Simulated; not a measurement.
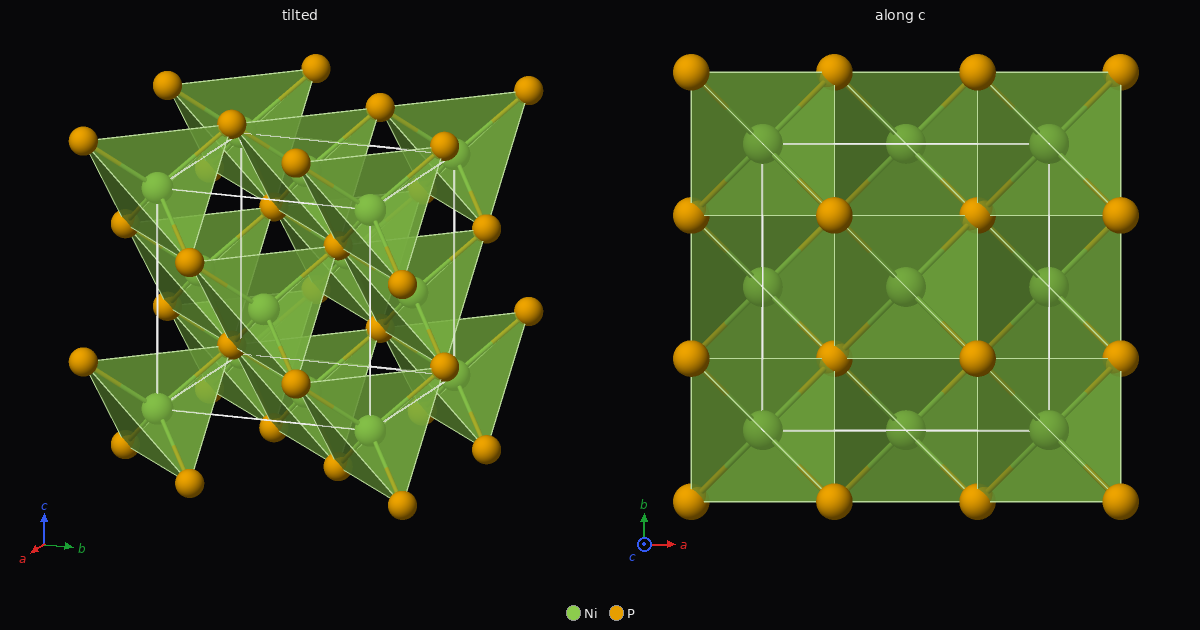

This polyhedral model is shown slightly off an axis and along the c axis. One conventional unit cell is framed, with atoms on its boundary repeated. Some neighbours outside the box are added.

NiP, zinc blende (sphalerite type), space group F-43m (No. 216), a = 5.041 Å, b = 5.041 Å, c = 5.041 Å, α = 90.00°, β = 90.00°, γ = 90.00°. Starting structure: a structure type filled with these elements by a generator (whether the compound takes this form wasn't checked). Earlier steps of the study, as a rule a relaxation of our own, may have changed the cell and positions, so they can lie some per cent off the listed ones. A calculation with the program used it as input.

This one geometry was computed with an electronic-structure code (DFT, plane waves, PAW) at five levels of theory: PBEsol, LDA, PBE, PBE with spin-orbit coupling and r2SCAN.

Q: Which level gives the highest pressure at this volume, and what does that say about its equilibrium volume?

A: Highest: PBE (-0.1 GPa) and PBE with spin-orbit coupling (-0.1 GPa), which points to the largest equilibrium volume. Lowest, with the smallest volume: LDA (-8.3 GPa). Levels within 0.5 GPa of each other can't be told apart.

Q: How does the band gap change with the level of theory?

A: All levels give a metal.

Q: Collect the results in a table.

A:
| level | cutoff (eV) | k-mesh of the run's cell | gap (eV) | pressure (GPa) | absolute moment (μB/atom) |
| --- | --- | --- | --- | --- | --- |
| PBEsol | 420 | 12×12×12 | metal | -5.0 | 0.00 |
| LDA | 420 | 12×12×12 | metal | -8.3 | 0.00 |
| PBE | 420 | 12×12×12 | metal | -0.1 | 0.00 |
| PBE with spin-orbit coupling | 420 | 12×12×12 | metal | -0.1 | 0.00 |
| r2SCAN | 500 | 12×12×12 | metal | -3.1 | 0.00 |

Gaps are taken on the k-mesh or band path of each run.

Wall time of the runs with 2 atoms in the input: PBEsol single point, 3.9 s; LDA single point, 3.9 s; PBE single point, 5.5 s; r2SCAN single point, 21 s; PBE single point with spin-orbit coupling, 67 s. They ran on 2 threads of Arm Neoverse V2. Launch command: `dft run input.yaml --threads 2 --pin off --max-ram 2662MiB --backend cpu --events-out ev --progress --plain --runs-dir out`. This isn't a like-for-like benchmark. The hosts were shared with other jobs. The program was a development build.
